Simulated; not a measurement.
System: InGa3P4.

Input file:

```
crystal:
  lattice:
    - [5.4469430577, 0.0, 0.0]
    - [0.0, 5.4469430577, 0.0]
    - [0.0, 0.0, 5.4469430577]
  atoms:
    - { symbol: In, position: [0.5, 0.5, 0.5] }
    - { symbol: Ga, position: [0.0, 0.0, 0.5] }
    - { symbol: Ga, position: [0.0, 0.5, 0.0] }
    - { symbol: Ga, position: [0.5, 0.0, 0.0] }
    - { symbol: P, position: [0.7604870636, 0.7604870636, 0.7604870636] }
    - { symbol: P, position: [0.7604870636, 0.2395129364, 0.2395129364] }
    - { symbol: P, position: [0.2395129364, 0.7604870636, 0.2395129364] }
    - { symbol: P, position: [0.2395129364, 0.2395129364, 0.7604870636] }
basis:
  ecutwfc: 420
kpoints:
  mp_grid: { grid: [6, 6, 6] }
hamiltonian:
  xc: pbe
scf:
  occupations: { method: gaussian, width: 0.02 }
output:
  forces: true
  stress: true
  eigenvalues: true
  write_density: true
  write_potential: true
  elf: true
  volumetric_format: npy
relax:
  adjacent_minimum: "off"
  f_tol: 0.01
  max_steps: 30
```

Run with:

```sh
dft run input.yaml --threads 4 --pin off --max-ram 8192MiB --backend cpu --events-out ev --progress --plain --runs-dir out
```

Below, planes, directions and counts refer to the conventional cell (a = 5.45 Å, b = 5.45 Å, c = 5.45 Å, α = 90.00°, β = 90.00°, γ = 90.00°).

The fields are those of the relaxed geometry.

Space group P-43m; a structure generated by program, which may or may not match a known phase; changed on purpose from its base cell (volume × 0.91, shape and atoms relaxed); computed pressure about 8 GPa in this cell.

Method: DFT PBE, scalar-relativistic, plane waves, PAW.

### What will maps of the valence pseudo-density and electron localisation function show?

Ga–P (2.33 Å): ρ is about 0.57 e/Å³ halfway; the ELF peaks at about 0.90 in the valence shell of P, 0.9 Å from its nucleus, and is about 0.75 at the midpoint.
In–P (2.46 Å): ρ is about 0.52 e/Å³ halfway; the ELF peaks at about 0.90 in the valence shell of P, 0.8 Å from its nucleus, and is about 0.55 at the midpoint.

### Does the calculation give a band gap?

It is gapped, with a Kohn–Sham gap of 1.4 eV at the computed k-points (the band edges may lie off the mesh, which would make the gap smaller).

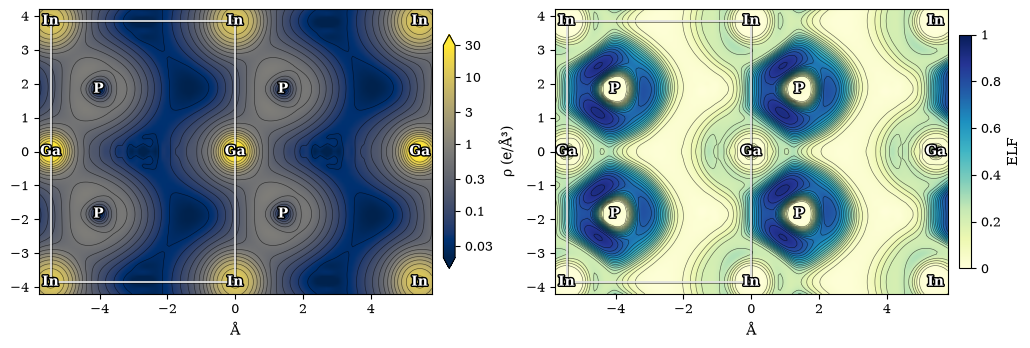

Computed valence pseudo-density and electron localisation function on the (011̄) plane of the conventional cell, in this order. 

The density is the valence pseudo-density of a PAW calculation; it isn't the true density close to the nuclei.

Time and hardware: the PBE relaxation behind this (8 atoms in its input) took 8.5 s of wall time on 4 threads of Arm Neoverse V2, with a peak memory of 0.52 GiB. The host was shared, and the program was a development build.
